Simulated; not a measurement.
System: Se.

Computed with an electronic-structure code: a formula put on the sites of a structure type, uncorrected energy per atom over the elements' standard states (H N O F Cl as gases), plane-wave PAW DFT, cell and atoms relaxed at 0 K and 0 GPa, spin start parallel or as listed, metals to 4 meV/atom. Level: PBE, no spin polarisation.

- wave cutoff: 420 eV

The names give the starting types; a cell can relax into another structure.

Describe the result: the energy above the element's standard state of each starting structure type. The cases: iodine type; grey arsenic (A7); beta-tin type; diamond type; indium (bct); samarium (9R); alpha-mercury type; omega type; beta-tungsten (A15); hcp.

The same space group, volume and energy are reached by alpha-mercury type and grey arsenic (A7) (No. 221). The lowest is samarium (9R), at 0.166 eV/atom; the next, grey arsenic (A7), is 0.008 eV/atom higher. In rising order: samarium (9R) (0.166), grey arsenic (A7) (0.174), alpha-mercury type (0.174), iodine type (0.181), indium (bct) (0.220), beta-tin type (0.272), hcp (0.366), diamond type (0.509), omega type (0.556), beta-tungsten (A15) (0.769), in eV/atom. The volume per atom, in Å³, is 29.65 for iodine type, 22.68 for grey arsenic (A7), 24.88 for beta-tin type, 31.80 for diamond type, 31.03 for indium (bct), 26.93 for samarium (9R), 22.67 for alpha-mercury type, 36.66 for omega type, 20.79 for beta-tungsten (A15) and 22.41 for hcp. The final space group number is 139 for iodine type, 221 for grey arsenic (A7), 141 for beta-tin type, 227 for diamond type, 139 for indium (bct), 166 for samarium (9R), 221 for alpha-mercury type, 191 for omega type, 223 for beta-tungsten (A15) and 194 for hcp.

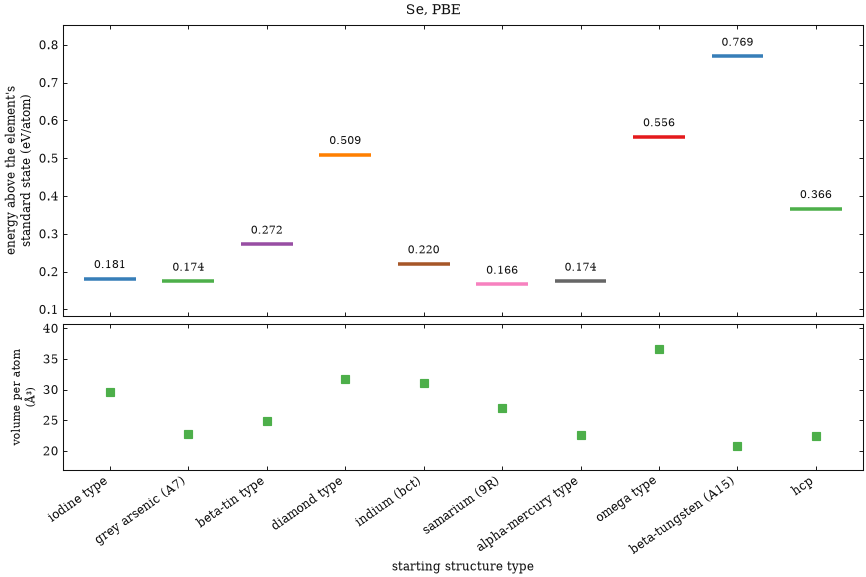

Caveats: a crossing between the sampled k points may be missed; weakly bound, no dispersion correction.

Timing: 10 timed runs behind this (PBE cell relaxation) took 19 s to 5.2 min of wall time each (median 33 s), on one thread (processor not recorded). The program was a development build.
